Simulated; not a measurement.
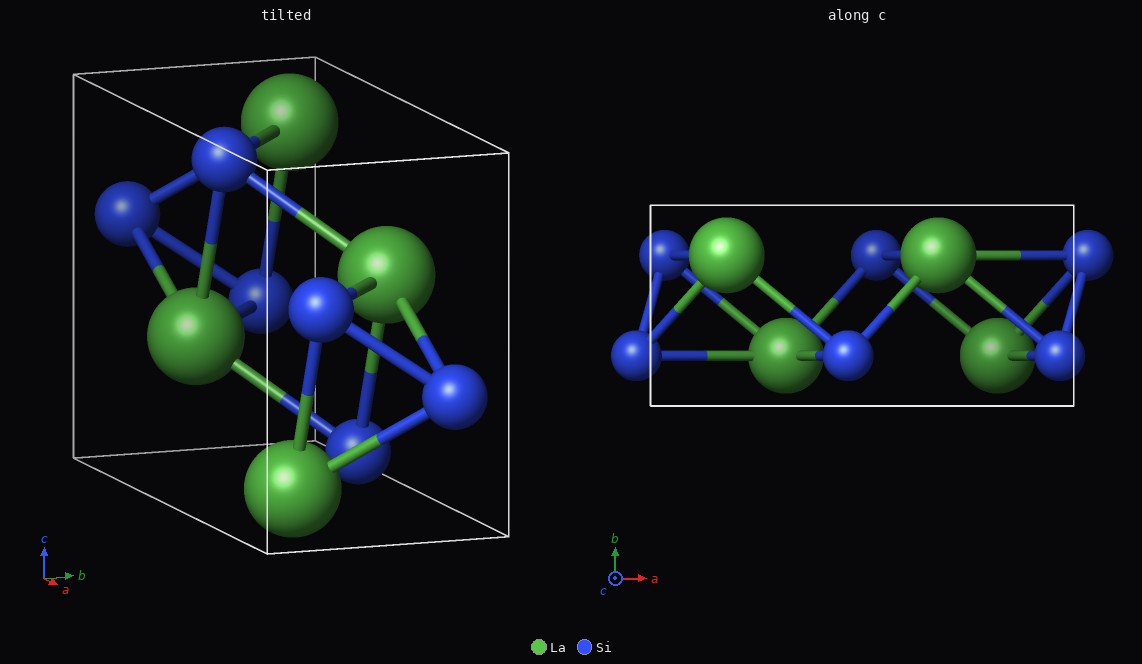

The crystal in a ball-and-stick representation, seen slightly off an axis and along the c axis. The wireframe shows the conventional unit cell.

LaSi, space group Pnma (No. 62), a = 8.454 Å, b = 4.011 Å, c = 6.059 Å, α = 90.00°, β = 90.00°, γ = 90.00°. Origin of the cell: a structure type known for this compound. Earlier steps of the study may have refined or changed the cell and positions. The program was used for an electronic-structure calculation on it.

This one geometry was computed with an electronic-structure code (DFT, plane waves, PAW) at four levels of theory: PBEsol, r2SCAN, LDA and PBE with spin-orbit coupling.

**Which level gives the highest pressure at this volume, and what does that say about its equilibrium volume?**

Highest: r2SCAN (0.5 GPa), which points to the largest equilibrium volume. Lowest, with the smallest volume: LDA (-4.1 GPa). Levels within 0.5 GPa of each other can't be told apart.

**How does the band gap change with the level of theory?**

All levels give a metal.

**Collect the results in a table.**

| level | cutoff (eV) | k-mesh of the run's cell | gap (eV) | pressure (GPa) |
| --- | --- | --- | --- | --- |
| PBEsol | 420 | 4×8×6 | metal | -2.5 |
| r2SCAN | 500 | 4×8×6 | metal | 0.5 |
| LDA | 420 | 4×8×6 | metal | -4.1 |
| PBE with spin-orbit coupling | 420 | 4×8×6 | metal | 0.0 |

Gaps are taken on the k-mesh or band path of each run.

Wall-clock times with 8 atoms in the input: PBEsol single point, 12 s; LDA single point, 12 s; r2SCAN single point, 29 s; PBE single point with spin-orbit coupling, 2.4 min. They ran on 4 threads of Arm Neoverse V1. Launch command: `dft run input.yaml --threads 4 --pin off --max-ram 8192MiB --backend cpu --events-out ev --progress --plain --runs-dir out`. Each time covers all that its run computed. The hosts were shared, and the program was a development build.
